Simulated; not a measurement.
Convergence test: the plane-wave cutoff (density cutoff scaled with it) is varied and all else is held.
System: Zr (Im-3m, 1 atom in the cell).
Method: DFT, PBE, all-electron LAPW, scalar-relativistic; 16×16×16 k-mesh, Fermi–Dirac smearing of 0.05 eV.
ΔE is the free energy less its value at the largest setting, 260 eV.
Dashed lines or grey bands mark the tolerance: 1 meV/atom and 0.1 GPa.
The pressure holds the program's Pulay correction for the finite basis; without it, low cutoffs would be much further off.
Values: 90 eV, 120 eV, 150 eV and 260 eV.

Question: How do the results converge (to 1 meV/atom and 0.1 GPa)?

Answer: The free energy is within 1 meV/atom of the largest setting's value from 150 eV on. It is off by 27 meV/atom at 90 eV and 4.3 meV/atom at 120 eV (always above it). The pressure is within 0.1 GPa of the largest setting's value from 120 eV on. It is 0.22 GPa at 90 eV and 0.02 GPa at 260 eV. The smaller bases give higher energies, which fall towards the limit as the basis grows.

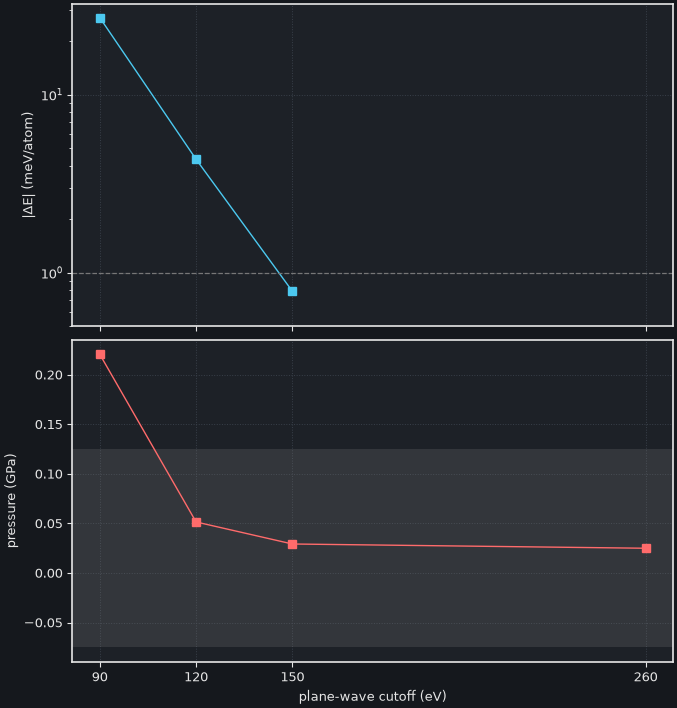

Timing: 4 timed runs behind this took 7.2 to 12 s of wall time each, on one thread of Arm Neoverse V2. Launch command: `dft run input.yaml --threads 1 --pin off --max-ram 2048MiB --backend cpu --events-out ev --progress --plain --runs-dir out`. The hosts were shared with other jobs. The program was a development build.
